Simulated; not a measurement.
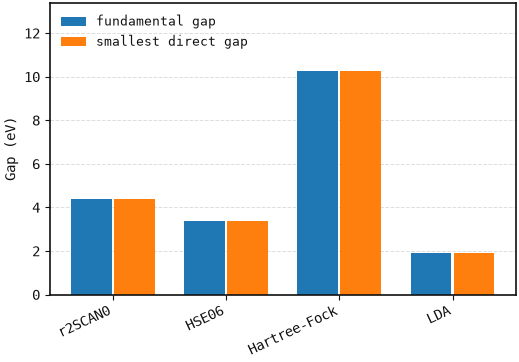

Gaps of ZnS, space group F-43m, 2 atoms in the cell, zincblende type, at several levels of theory on one cell (plane waves and PAW; edges over the mesh and the special points).

Question: How does the gap depend on the level, and does its kind change?

Answer: In rising order: LDA 1.90 eV, HSE06 3.38 eV, r2SCAN0 4.39 eV and Hartree-Fock 10.28 eV. It is direct at every level.

Run times: 4 timed runs behind this (inputs of 2 atoms) took 0.85 to 32 s of wall time each, on 4 threads of Arm Neoverse V1. The hosts were shared, and the program was a development build.
